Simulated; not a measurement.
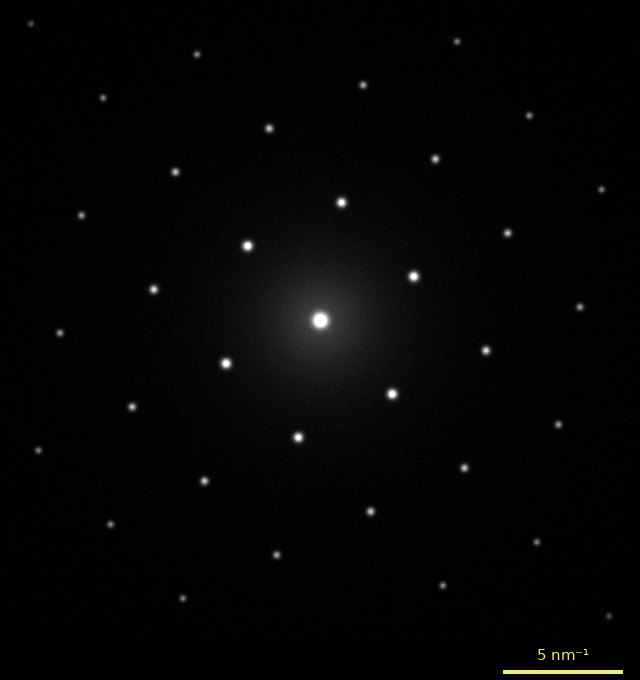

Computed electron diffraction pattern, 120 kV, single scattering only, B = 0.5 Å².

Phase: Mo, space group Fm-3m (No. 225), a = 3.97 Å. Structure: the input geometry of an electronic-structure calculation (not necessarily at equilibrium); the starting structure was generated, so it need not be a known form of this composition.

Question: Which low-index zone axis gives this pattern?

Answer: The spots form a centred rectangular net with both shortest vectors at d = 2.29 Å, 70.5° apart. They index as -1 1 -1 and -1 1 1, so the zone axis is [110] (or an equivalent direction of <110>).

Question: List the strongest reflections.

Answer: Strongest reflections with d > 0.80 Å, one of each family (|F|² from tabulated Gaussian fits of the electron scattering factors, times a small damping for the curvature of the Ewald sphere):

```
   hkl  d (Å)  I (strongest = 100)
1 -1 1  2.291                  100
 0 0 2  1.984                   76
2 -2 0  1.403                   34
1 -1 3  1.197                   22
2 -2 2  1.146                   19
 0 0 4  0.992                   12
```

The PBE single point behind this took 1.3 s (wall time) on 2 threads (processor not recorded). The program was a development build.
